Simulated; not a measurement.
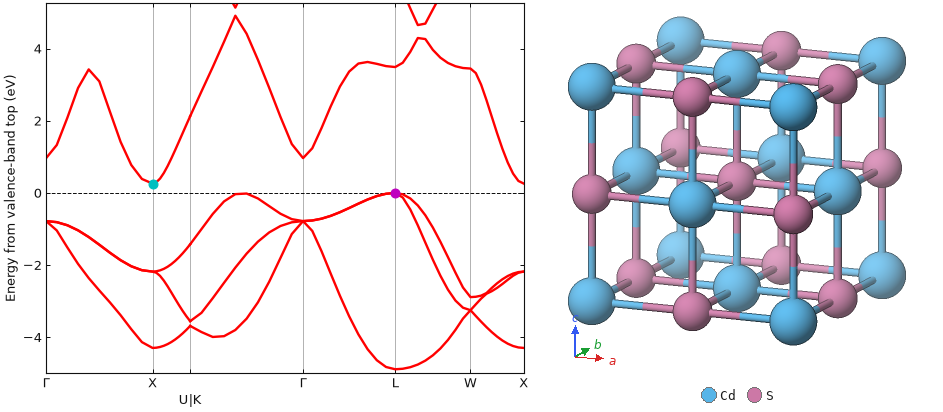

Write a caption that states what the plot shows.

Band structure of CdS, space group Fm-3m (No. 225), 2 atoms in the cell, rocksalt type, beside the structure. Level of theory: DFT, PBE, plane waves, PAW, no spin polarisation, 8×8×8 k mesh, 420 eV cutoff. Energies are counted from the top of the valence band.

The bands leave a gap. The gap along this path is 0.26 eV and indirect, from the valence-band top at L to the conduction-band bottom at X; the smallest direct gap is 1.75 eV, at Γ. Two bands meet at the valence-band top at L: it is doubly degenerate (spin aside). The top valence band spans 2.9 eV and the lowest conduction band 4.7 eV. The direct gaps are 6.33 eV at W, 2.44 eV at X and 1.75 eV at Γ.

Cost: the PBE band structure behind this (2 atoms in its input) took 1.6 s on 2 threads of Arm Neoverse V1, with a peak memory of 0.29 GiB. The host was shared, so the time is rough. The program was a development build.
